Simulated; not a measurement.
# AlRu (P4/mmm): reference runs

Aim: a first look at AlRu with PBE, on the cell as given.

All numbers are computed with an electronic-structure code; they aren't measurements. Logs are shortened: lines on timing, memory, paths and dates and some standing lists are left out, and cuts for length are marked.

**1. The cell of the first run**

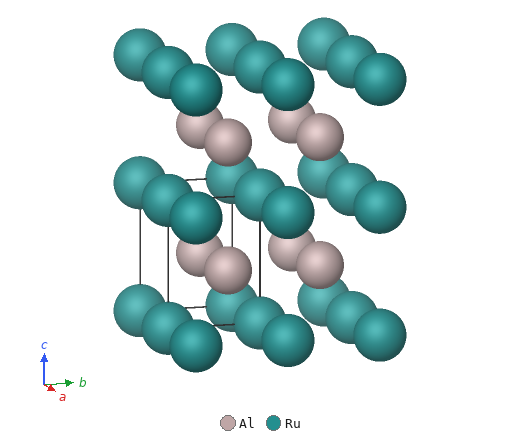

The structure, seen slightly off an axis (aluminium light grey, ruthenium teal).

The cell was built by a generator and needn't be a form met in nature.

**2. Single point, PBE (as made, not relaxed: species swapped into the MgIn type (P4/mmm, No. 123))**

input.yaml reads:

```yaml
crystal:
  lattice:
    - [2.85071093, 0.0, 0.0]
    - [0.0, 2.85071093, 0.0]
    - [0.0, 0.0, 3.86602858]
  atoms:
    - { symbol: Al, position: [0.5, 0.5, 0.5] }
    - { symbol: Ru, position: [0.0, 0.0, 0.0] }
hamiltonian:
  xc: pbe
  pseudopotentials: { kind: paw }
kpoints:
  mp_grid: { grid: [9, 9, 7] }
scf:
  occupations: { method: fermi_dirac, width: 0.05 }
output:
  forces: true
  stress: true
  eigenvalues: true
```

Potentials or basis: built-in PAW.

On the command line:

```console
dft run input.yaml --threads 2 --pin off --max-ram 5632MiB --backend cpu --events-out ev --progress --plain --runs-dir out
```

Output:

```text
Warning: RAYON_NUM_THREADS=2 ignored (pool sized by the plan → 2); use --threads N
Engine: dft, x86_64-unknown-linux-gnu
Pseudopotentials: kind: paw
Pseudopotential: Al, paw, valence charge 3, recommended cutoff 420 eV (normal), Al.paw
Pseudopotential: Ru, paw, valence charge 16, recommended cutoff 420 eV (normal), Ru.paw
Functional definition: PBE
  parameter kappa = 0.804
  parameter beta = 0.06672455060314922
  exchange = pbe_x(kappa = kappa, mu = beta*pi^2/3)
  correlation = pbe_c(beta = beta)
Crystal: 2 atoms, lattice volume = 31.417 Å³
Basis set: ecut = 420 eV, 625 PW (Γ), exchange–correlation on 40×40×54 points (8 copies of the dense FFT grid, shifted against one another)
Bands: 14, of which v1, the nominal top of the filled ones, is band 10 counted from 1 (9 counted from 0)
Symmetry: 16 space group operations
Space group: P4/mmm (ITA 123), of the structure as read, at distance tolerance 3.2e-5 Å
k-points: 60 of 567
Non-local potential: Al, projectors of the file, l = 0: 2, l = 1: 2, l = 2: 1
Non-local potential: Ru, projectors of the file, l = 0: 3, l = 1: 2, l = 2: 2, l = 3: 1
PAW form: soft (Blöchl's): semilocal exchange-correlation on the pseudo side does not see the compensation charge
PAW one-centre angular grid: Al, 110 points (default); XC on 64 Gauss nodes
PAW one-centre angular grid: Ru, 590 points (default); XC on 64 Gauss nodes
Initial density: superposition of atomic densities (neutral atoms: chi_scale 0, normalization atom), corrected by the library's trained network
Initial wavefunctions: pseudopotential atomic-orbital guess
Functional: x = pbe(κ = 0.804, μ = 0.2195149727645171), c = pbe(β = 0.06672455060314922)
SCF iter   1: F=—  HF=-6416.686652 eV  |F-HF|=—  |Δ(HF+E_count)|=         —  Δρ=5.10e-3  dr2=2.55e-3  ethr=1.77e-3  ⟨swp⟩=5.0  Hψ=4341  notcnv=0
preconditioner: auto → none  [metal: Δε(μ)=0.006 eV  Ē_g=7.564 eV  σ=0.050 eV  W_gap=0.03  n_scr=6 (ndim 8)  ℏωp=22.0 eV  f_vac=0.000  D(μ)=2.89/eV (n_scr^D=36)  sad-step TF]
SCF iter   2: F=—  HF=-6416.686683 eV  |F-HF|=—  |Δ(HF+E_count)|=   3.05e-5  Δρ=2.24e-3  dr2=5.79e-4  ethr=1.34e-5  ⟨swp⟩=2.3  Hψ=1673  notcnv=0
SCF iter   3: F=—  HF=-6416.686740 eV  |F-HF|=—  |Δ(HF+E_count)|=   5.72e-5  Δρ=3.31e-4  dr2=1.78e-5  ethr=3.05e-6  ⟨swp⟩=1.0  Hψ=854  notcnv=0
SCF iter   4: F=—  HF=-6416.686822 eV  |F-HF|=—  |Δ(HF+E_count)|=   8.20e-5  Δρ=9.45e-5  dr2=1.49e-6  ethr=9.35e-8  ⟨swp⟩=2.2  Hψ=1339  notcnv=0
iter 5 did not close the SCF: its close was put off for the readings that it lacked (scf_convergence_deferred on its scf_iter line)
SCF iter   5: F=-6416.686822 eV  HF=-6416.686822 eV  |F-HF|=1.23e-8  |Δ(HF+E_count)|=   1.45e-7  Δρ=1.79e-5  dr2=2.46e-8  ethr=7.83e-9  ⟨swp⟩=2.5  Hψ=1257  notcnv=0
SCF iter   6: F=-6416.686822 eV  HF=-6416.686822 eV  |F-HF|=2.93e-10  |Δ(HF+E_count)|=   1.53e-8  Δρ=1.80e-6  dr2=6.13e-10  ethr=1.30e-10  ⟨swp⟩=2.1  Hψ=3007  notcnv=0
SCF 1 converged in 6 iterations: F = -6416.686822 eV  dr2 = 6.13e-10
SCF converged after 6 iterations
Free energy (F): -6416.686822 eV
Harris-Foulkes:  -6416.686822 eV  (|F-HF|=2.93e-10)
Internal energy: -6416.663363 eV  (E = F + TS)
E sigma→0 (E₀):  -6416.675093 eV
Entropy (-TS):   -0.023459 eV (-11.730 meV/atom)
Fermi energy:    13.489249 eV
--- Per-component energies (eV) ---
  E_band       = -168.217241
  E_kinetic    = 535.781337
  E_local      = -2022.619358  (includes V_loc(G=0)·N_el)
  E_nonlocal   = 354.271786
  E_hartree    = 728.554079
  E_xc         = -229.003477
  E_vxc        = -266.439994  (∫ρ·V_xc dr)
  E_paw        = -3928.667863  (= ΣΔE_a)
  E_vpaw       = -226.318240  (= ΣTr[D̂ρ^β])
  E_aug_tail   = -0.000179  (compensation charges beyond the density's cutoff)
  E_ewald      = -1854.979687
  E_smearing   = -0.023459  (= −TS)
  E_closure    = 0.000000  (closes the sum)
  Σ components = -6416.686822   (vs F -6416.686822, Δ=0.00e0)
--- Forces (eV/Å), atoms counted from 1 ---
  atom   1  Al     0.00000000    -0.00000000    -0.00000000
  atom   2  Ru    -0.00000000     0.00000000     0.00000000
  max |Σ_I F_I| component: 1.60e-30 eV/Å
--- Stress (GPa, compression-positive) ---
      -12.985642      -0.000000      -0.000000
       -0.000000     -12.985642      -0.000000
       -0.000000      -0.000000     -25.160484
  P = ⅓ Tr σ = -17.0439 GPa (-170.439 kbar)
--- Band table (eV; the first three rows and the last of 60) ---
  k-point 0: bands = ["-58.4767", "-28.4455", "-28.3416", "-28.3416", "4.3536", "10.1307", "10.3128", "13.4369", "13.4369", "14.0792", "14.4313", "20.2537", "21.5708", "21.5708"]
  k-point 1: bands = ["-58.4766", "-28.4478", "-28.3415", "-28.3415", "4.5787", "9.9271", "10.3411", "13.3588", "13.3588", "13.5318", "14.4355", "21.1861", "21.9293", "21.9293"]
  k-point 2: bands = ["-58.4765", "-28.4531", "-28.3412", "-28.3412", "5.2207", "9.1803", "10.4062", "12.8143", "13.1939", "13.1939", "14.4450", "21.8716", "22.8693", "22.9146"]
  k-point 59: bands = ["-58.4228", "-28.6091", "-28.6084", "-28.3915", "9.3426", "9.6643", "9.9017", "13.4805", "15.0937", "15.6102", "16.1208", "17.1581", "17.5600", "19.4567"]
```

Run time: 1.5 s. Hardware: 2 threads of Intel Xeon at 2.50GHz (Skylake/Cascade Lake), shared host; peak memory 0.32 GiB.

What came out:

* Free energy: -6416.6868 eV
* Pressure: -17.0 GPa
* Band gap on the k mesh: none (metal or under the smearing width)

Caveat: so large a pressure means that the cell lies far from this level's equilibrium, or that cutoff or potentials fall short.
